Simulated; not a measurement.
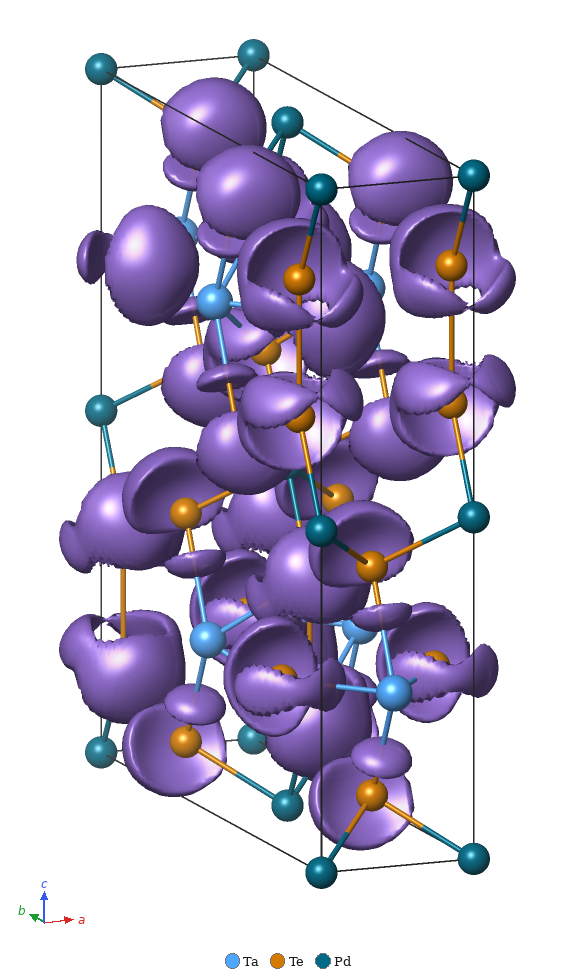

The picture shows: TaTe$_{5}$Pd. Isosurface of the ELF at 0.6 (purple), seen slightly off an axis. Core shells and regions of very low density are left out. Sticks mark near contacts.

Space group Cmcm; a generated structure, not necessarily the stable one.

These are results of DFT PBE+D3(BJ), scalar-relativistic, plane waves, PAW, not measurements.

> Identify the bonds, lone pairs and shells in this picture.

At this value the surface marks out eight regions between bonded Ta–Te atoms, twelve lobes on Te, pointing away from the bonds (lone pairs) and twelve regions wrapped around Te (the valence shell of each), counted in one cell of 28 atoms. Regions shared between cells count once. Along the contacts the grid gives the following. Te–Pd (2.68 Å): the ELF is about 0.45 at the midpoint. Ta–Te (2.82 Å): the ELF peaks at about 0.70 between the atoms.

Time and hardware: a run of the PBE+D3(BJ) cell relaxation behind this (14 atoms in its input) took 5.6 min of wall time on 8 threads of Arm Neoverse V2, with a peak memory of 4.2 GiB. The host was shared, and the program was a development build.
